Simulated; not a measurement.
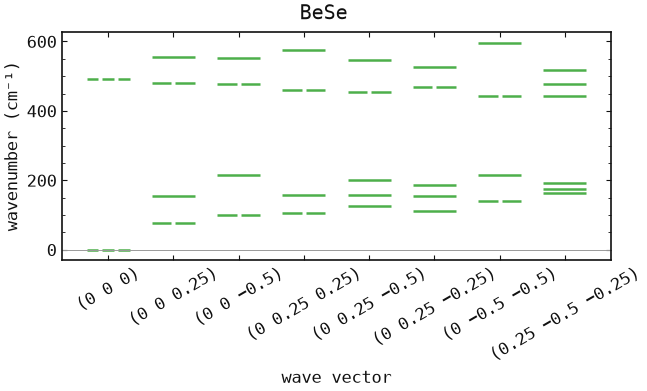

Plotted: phonon frequencies at several wave vectors (in fractions of the reciprocal vectors of the given cell) for BeSe, space group F-43m (No. 216) (cell built by us, not taken from a database). Imaginary frequencies are drawn as negative.

The given structure:
```
CELL_PARAMETERS angstrom
0.00000 2.58901 2.58901
2.58901 0.00000 2.58901
2.58901 2.58901 0.00000
ATOMIC_POSITIONS crystal
Be 0.75000 0.75000 0.75000
Se 0.00000 0.00000 0.00000
```

Computed with an electronic-structure code: harmonic phonon frequencies at the irreducible points of a q mesh with atoms at rest in the given cell, q in fractions of the reciprocal cell vectors, no long-range term at q = 0, imaginary frequencies are negative, the first points where there are many; plane waves with PAW datasets. Level: PBE, no spin polarisation.

- wave cutoff: 420 eV
- k mesh: 8×8×8
- occupations: fixed
- pressure: 0 GPa
- phonon method: linear response
- q mesh: 4×4×4

Is the structure dynamically stable by these modes?

No frequency is imaginary, so the structure is stable to these displacements at the wave vectors computed.

Where does the highest mode lie?

The highest mode among the wave vectors computed lies at 596.4 cm⁻¹, at (0 −0.5 −0.5) (at the zone centre itself the field of polar modes is left out).

Time and hardware: the PBE phonon run behind this took 1.8 min (wall time) on one thread of Intel Xeon 6975P-C (Granite Rapids), with a peak memory of 0.87 GiB. Command: `dft run input.yaml --threads 1 --pin off --max-ram 2048MiB --backend cpu --events-out ev --progress --plain --runs-dir out`. The host was shared, so the time is rough. The program was a development build.
